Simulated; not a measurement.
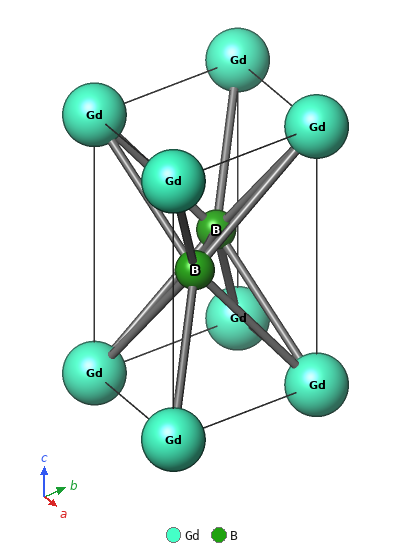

We look at a ball-and-stick model of the crystal from a general direction. Lines trace the edges of the conventional unit cell.

Lattice parameters: a = 3.29 Å, b = 3.29 Å, c = 3.98 Å, α = 90.00°, β = 90.00°, γ = 120.00°.

Contacts drawn as bonds: B–B up to 1.95 Å, B–Gd up to 3.47 Å (cut-off distances).

Q: Find the formula by counting the atoms in the cell.

A: GdB2. The cell holds 1 Gd, 2 B, counting shared atoms by their share.

Q: What is the Hermann-Mauguin symbol of the space group?

A: P6/mmm (No. 191), with Gd on 1a and B on 2d.

Q: What structure family is shown?

A: AlB₂ type.

The starting point was a structure type known for this compound. The cell was then set to another volume. It was relaxed at fixed volume with DFT r2SCAN, scalar-relativistic, plane waves, PAW.

The r2SCAN fixed-volume relaxation behind this (3 atoms in its input) took 34 s of wall time on 2 threads of Intel Xeon Platinum 8175M (Skylake/Cascade Lake), with a peak memory of 0.6 GiB. The host was shared with other jobs. The program was a development build.
